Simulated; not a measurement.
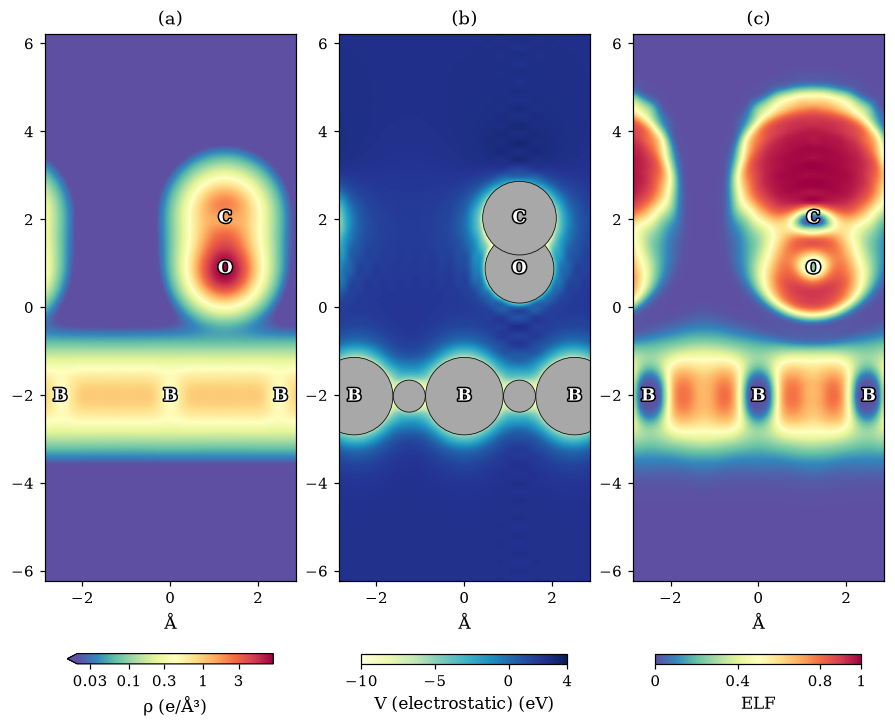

The picture shows: B4CN4O (slab). (a) valence charge density (pseudo); (b) electrostatic potential (local pseudopotential plus Hartree) felt by an electron; (c) electron localisation function on the (100) plane of the calculation cell, a cut from vacuum to vacuum. Grey discs cover the atomic cores in the potential map.

A point of a scan over the structure, not its minimum; not relaxed (largest force 1.7 eV/Å); PAW files of the earlier set (soft_1).

All numbers below come from DFT PBE+D3(BJ), scalar-relativistic, plane waves, PAW.

The density is the valence pseudo-density of a PAW calculation; it isn't the true density close to the nuclei.

```
B N O C
1.0
     5.01636    0.00000    0.00000
    -2.50818    4.34429    0.00000
     0.00000    0.00000   18.55000
B N O C
4 4 1 1
Direct
  0.16667 0.33333 0.21563
  0.16667 0.83333 0.21563
  0.66667 0.33333 0.21563
  0.66667 0.83333 0.21563
  0.33333 0.16667 0.21563
  0.33333 0.66667 0.21563
  0.83333 0.16667 0.21563
  0.83333 0.66667 0.21563
  0.16667 0.58333 0.37197
  0.16667 0.58333 0.43396
```

### What do the fields say about this system?

Atoms in the plane: B, O and C. Atoms just off the plane (N, 0.7 Å away) can leave unmarked features too. C–O (1.15 Å): the density is about 4 e/Å³ at the midpoint; the ELF peaks at about 0.85 between the atoms (inside overlapping PAW spheres, so only a guide); a short, multiple covalent bond. The density dies away to nearly zero in the vacuum. The ELF also peaks beside O, away from the bonds: lone-pair regions.

### Does the calculation make it a metal, or give it a gap?

It is gapped, with a Kohn–Sham gap of 3.2 eV on the k-point mesh (the band edges may lie off the mesh, which would make the gap smaller).

The PBE+D3(BJ) single point behind this (10 atoms in its input) took 16 s of wall time on one thread of Arm Neoverse V2, with a peak memory of 0.49 GiB. Launch command: `dft run input.yaml --threads 1 --pin off --max-ram 3072MiB --backend cpu --events-out ev --progress --plain --runs-dir out`. The host was shared, and the program was a development build.
